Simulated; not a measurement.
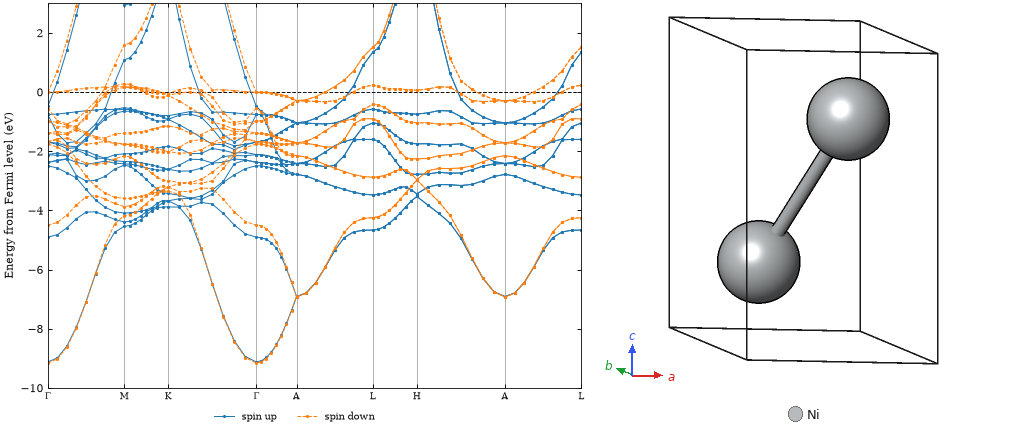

Band structure, beside the structure. Energies are counted from the Fermi level. The path runs straight from each named point to the next.

Structure: Ni, space group P6_3/mmc, 2 atoms in the cell; a = 2.49 Å, b = 2.49 Å, c = 4.09 Å, α = 90.00°, β = 90.00°, γ = 120.00°.

Computed with an electronic-structure code: DFT, PBE, all-electron PAW with datasets made for the crystal, scalar-relativistic, spin-polarised, 15×15×8 k mesh, Fermi-Dirac smearing of 0.05 eV.

Is there a gap at the Fermi level?

Answer. A metal: 2 spin-up and 5 spin-down bands cross the Fermi level along this path.

Which levels at M lie nearest to the Fermi level?

Answer. At M the nearest levels lie 0.53 eV below and 0.16 eV above the Fermi level.

The run behind this (2 atoms in its input) needed 47 s of wall time on one thread (processor not recorded). The program was a development build.
